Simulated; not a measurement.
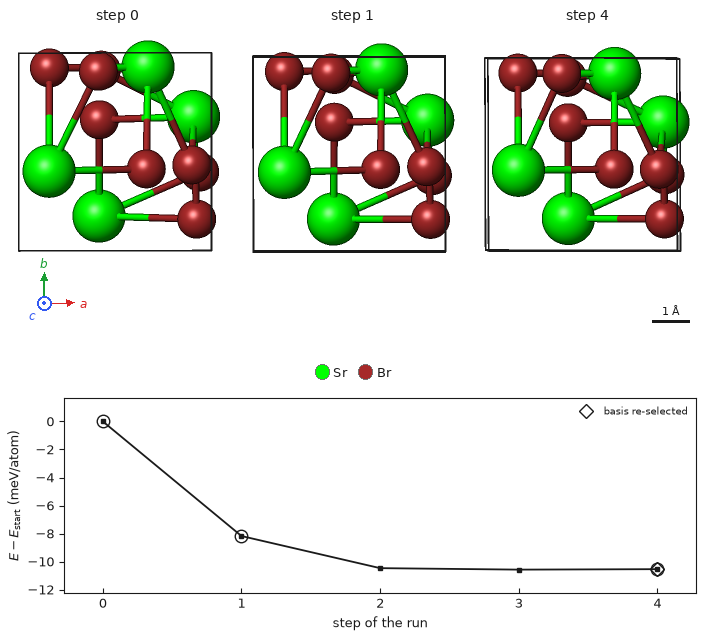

Frames of a relaxation of a crystal of SrBr₂ (a generated structure, set up in P1) (coarse preliminary run), marked on the history of the run. A ball-and-stick model of the cell of the calculation, seen along the c axis.

Method: DFT PBE, scalar-relativistic, plane waves, PAW.

Input
```yaml
crystal:
  lattice:
    - [0.0269647771, 3.7259067675, 3.7344462011]
    - [-0.0107721544, -3.8192379984, 3.8282025453]
    - [15.3775332042, 0.0792379922, 0.034155272]
  atoms:
    - { symbol: Sr, position: [0.4168089197, 0.1757845561, 0.1276833201] }
    - { symbol: Sr, position: [0.6707108555, 0.9286569348, 0.6331519228] }
    - { symbol: Sr, position: [0.1582100478, 0.4028909788, 0.8707847139] }
    - { symbol: Sr, position: [0.9066547212, 0.6770466074, 0.3686087105] }
    - { symbol: Br, position: [0.9229957789, 0.158924218, 0.2714183534] }
    - { symbol: Br, position: [0.1598296931, 0.9248023469, 0.731696436] }
    - { symbol: Br, position: [0.4189802417, 0.6622614036, 0.2286265192] }
    - { symbol: Br, position: [0.6618947849, 0.4133383695, 0.7688614963] }
    - { symbol: Br, position: [0.4136492749, 0.9074356961, 0.9538837249] }
    - { symbol: Br, position: [0.4282298867, 0.9131911957, 0.4551098079] }
    - { symbol: Br, position: [0.9387199227, 0.3970886198, 0.0480151032] }
    - { symbol: Br, position: [0.8975018728, 0.4327650733, 0.5421598919] }
basis:
  ecutwfc: 420
kpoints:
  mp_grid: { grid: [4, 4, 1] }
hamiltonian:
  xc: pbe
scf:
  occupations: { method: gaussian, width: 0.1 }
  lower_state_search: "off"
output:
  forces: true
  stress: true
  eigenvalues: true
relax:
  adjacent_minimum: "off"
  f_tol: 0.025
  max_steps: 60
  cell: { stress_tol: 0.25 }
```

Launched with:
```bash
dft run input.yaml --threads 4 --pin off --max-ram 8192MiB --backend cpu --events-out ev --progress --plain --runs-dir out
```

Q: What happens along the run?

A: The largest move relative to the cell is that of Sr3, 0.11 Å along [3 3 −1]. By element the largest moves are Sr 0.11 Å, Br 0.10 Å. Cell: a 5.275 → 5.247 Å (−0.5 %), b 5.408 → 5.255 Å (−2.8 %), c 15.378 → 15.616 Å (+1.5 %), α 90.2° → 90.1°, β 89.4° → 90.0°, γ 89.9° → 90.3°. Volume −1.8 %. Some distances before and after: Sr3–Br6 3.548 → 3.390 Å, Sr1–Br11 3.059 → 3.188 Å, Sr2–Br8 3.488 → 3.362 Å, Sr3–Br11 2.950 → 3.072 Å. Bond angles that change, for instance: Sr1–Br11–Sr3 132.8° → 138.5°, Sr1–Br9–Sr3 87.8° → 92.9°, Sr4–Br5–Sr4 122.0° → 118.5°. The space group stays P1 (No. 1). After 3 accepted moves (4 points after the start) the energy has fallen by 10.5 meV per atom. The largest force component goes from 0.48 to 0.021 eV/Å. The pressure goes from −0.21 to 0.00 GPa. At 1 point the geometry stayed and the basis and grid were re-selected for the new cell (energy shift of less than 0.05 meV per atom at most each time). Energy changes below include the shifts from bases selected anew. From step 0 to 1: Sr1 moves most (0.13 Å), volume −0.8 %, energy −8.2 meV per atom. From step 1 to 4: Br11 moves most (0.08 Å), volume −1.0 %, energy −2.4 meV per atom.

| step | E − E(0), meV/atom | largest force component, eV/Å | pressure, GPa | volume, Å³/atom | note |
| --- | --- | --- | --- | --- | --- |
| 0 | 0.00 | 0.4830 | -0.21 | 36.554 |  |
| 1 | -8.18 | 0.1176 | -0.12 | 36.253 |  |
| 2 | -10.47 | 0.0271 | -0.02 | 35.915 |  |
| 3 | -10.57 | 0.0212 | 0.00 | 35.880 |  |
| 4 | -10.54 | 0.0212 | 0.00 | 35.880 | same geometry, new basis |

Timing: the PBE cell relaxation behind this (12 atoms in its input) took 26 s on 4 threads of Arm Neoverse V2, with a peak memory of 0.9 GiB. The host was shared, so the time is rough. The program was a development build.
